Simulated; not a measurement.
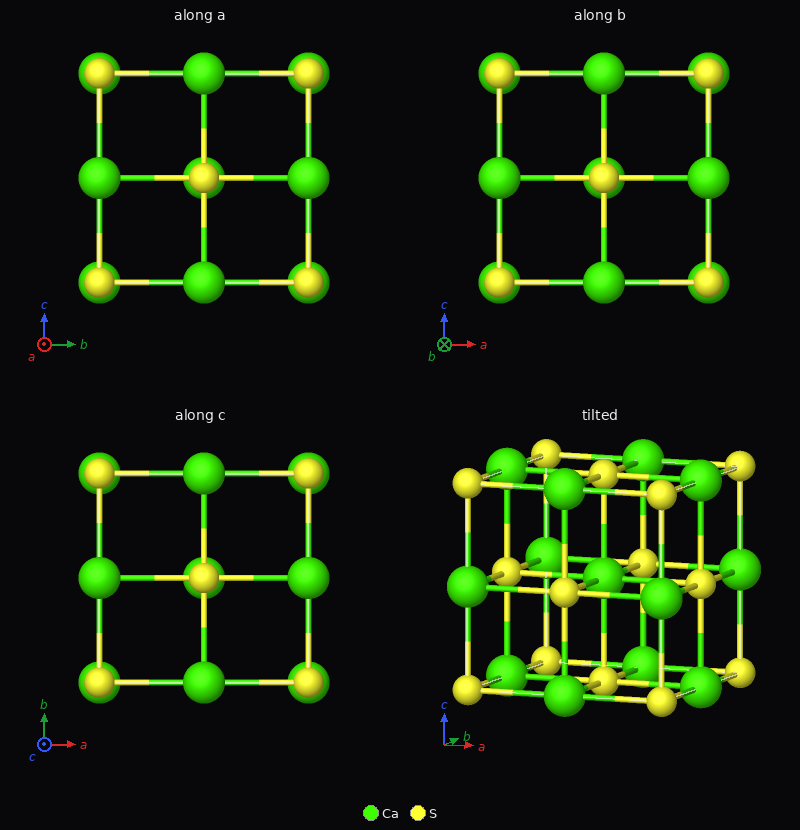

Structure drawing (ball-and-stick), viewed along the a axis, along the b axis, along the c axis and slightly off an axis. One conventional unit cell is outlined, and atoms on its boundary appear in each equivalent place.

Lattice parameters: a = 5.7115 Å, b = 5.7115 Å, c = 5.7115 Å, α = 90.000°, β = 90.000°, γ = 90.000°.

Give the atomic positions as a CIF with its space group and independent sites.

```cif
data_structure
_symmetry_space_group_name_H-M 'F m -3 m'
_symmetry_Int_Tables_number 225
_cell_length_a 5.7115
_cell_length_b 5.7115
_cell_length_c 5.7115
_cell_angle_alpha 90.000
_cell_angle_beta 90.000
_cell_angle_gamma 90.000
_cell_volume 186.31
loop_
_atom_site_label
_atom_site_type_symbol
_atom_site_symmetry_multiplicity
_atom_site_Wyckoff_symbol
_atom_site_fract_x
_atom_site_fract_y
_atom_site_fract_z
_atom_site_occupancy
Ca1 Ca 4 b 0.5000 0.0000 0.0000 1
S1 S 4 a 0.0000 0.0000 0.0000 1
```

Provenance: a generated cell, made by putting these elements into a known structure type (the compound may or may not exist in this form). The geometry is the end of a relaxation with DFT, PAW plane waves, PBE.

Cost: the run behind this (2 atoms in its input) took 5.1 s of wall time on 2 threads of Intel Xeon 6975P-C (Granite Rapids), with a peak memory of 0.34 GiB. Command: `dft run input.yaml --threads 2 --pin off --max-ram 3584MiB --backend cpu --events-out ev --progress --plain --runs-dir out`. The host was shared, so the time is rough. The program was a development build.
